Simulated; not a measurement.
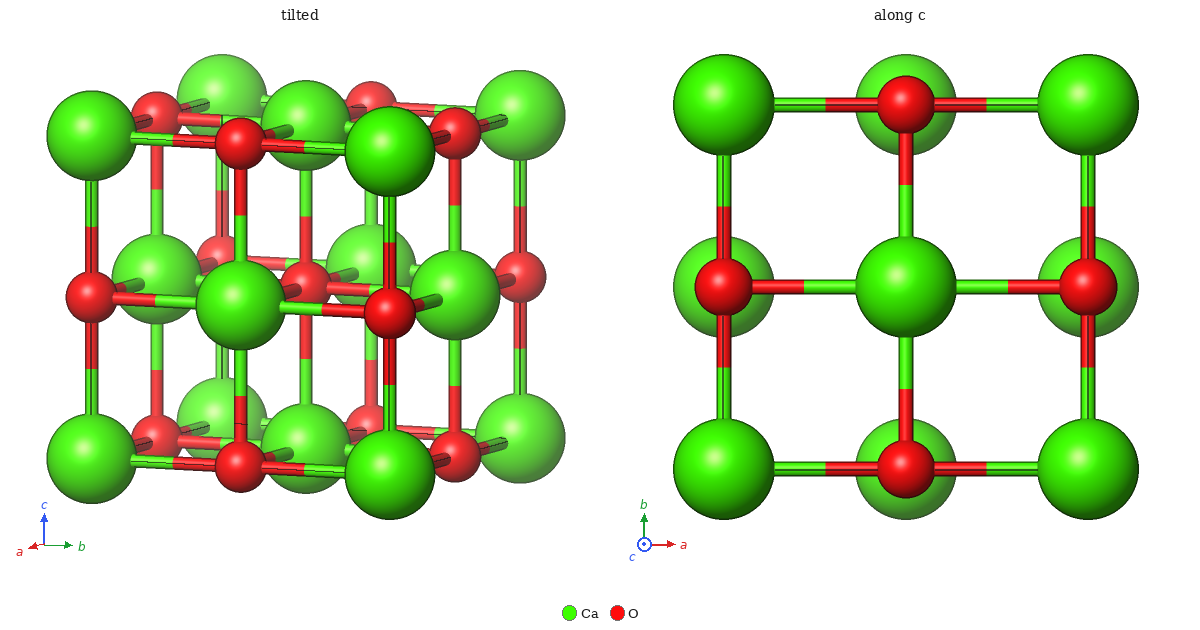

This ball-and-stick model is shown slightly off an axis and along the c axis. The conventional unit cell is outlined; an atom on or near a face, edge or corner is repeated at each equivalent position.

CaO, rock salt (NaCl type), space group Fm-3m (No. 225), a = 4.843 Å, b = 4.843 Å, c = 4.843 Å, α = 90.00°, β = 90.00°, γ = 90.00°. It goes back to a structure type filled with these elements by a generator (whether the compound takes this form wasn't checked). The cell was then strained or its atoms displaced on purpose. The program was used for an electronic-structure calculation on it.

This one geometry was computed with an electronic-structure code (DFT, plane waves, PAW) at three levels of theory: PBE, HSE06 and r2SCAN. It was relaxed with r2SCAN and then strained.

Question: Which level gives the highest pressure at this volume, and what does that say about its equilibrium volume?

Answer: Highest: PBE (-0.8 GPa), which points to the largest equilibrium volume. Lowest, with the smallest volume: HSE06 (-3.0 GPa) and r2SCAN (-3.3 GPa). Levels within 0.5 GPa of each other can't be told apart.

Question: How does the band gap change with the level of theory?

Answer: PBE: a gap of 3.66 eV, indirect; r2SCAN: a gap of 4.20 eV, indirect; HSE06: a gap of 5.31 eV, indirect.

Question: Collect the results in a table.

Answer:
| level | cutoff (eV) | k-mesh of the run's cell | gap (eV) | pressure (GPa) |
| --- | --- | --- | --- | --- |
| PBE | 420 | 10×10×10 | 3.66 | -0.8 |
| HSE06 | 420 | 6×6×6 | 5.31 | -3.0 |
| r2SCAN | 500 | 10×10×10 | 4.20 | -3.3 |

Gaps are taken on the k-mesh, the band path or extra points of each run.

Wall time of the runs with 2 atoms in the input: PBE single point, 0.72 s on 2 threads; r2SCAN single point, 1.3 s on 2 threads; HSE06 single point, 16 s on one NVIDIA H100 GPU, with 2 threads. They ran on 2 threads of AMD EPYC 7R13 (Zen 3), plus one NVIDIA H100 GPU for one of the runs. The times give a sense of scale, and aren't a controlled comparison. The hosts were shared, so the times are rough. The program was a development build.
